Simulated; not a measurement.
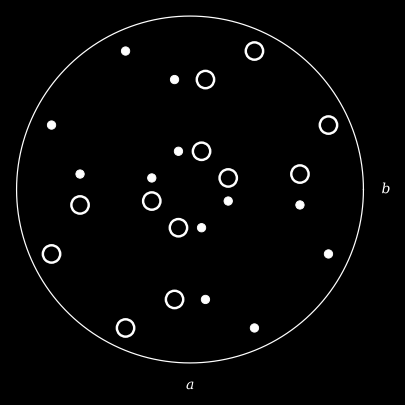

Stereographic projection: filled dots lie in the upper hemisphere, open rings in the lower. The c axis points at the viewer. The poles are all faces of one general form. Computed from the symmetry operations of a computed or model structure of composition PbO, which need not be its known form.

> Name the crystal class.

-43m (Td), order 24, cubic system: three −4 axes, four threefold axes, six mirror planes.

> Which physical properties does it allow?

It is not centrosymmetric; not polar, but piezoelectricity is allowed; it is not chiral.

Run time: the HSE06 single point behind this (2 atoms in its input) took 32 s on 4 threads (processor not recorded). The program was a development build.
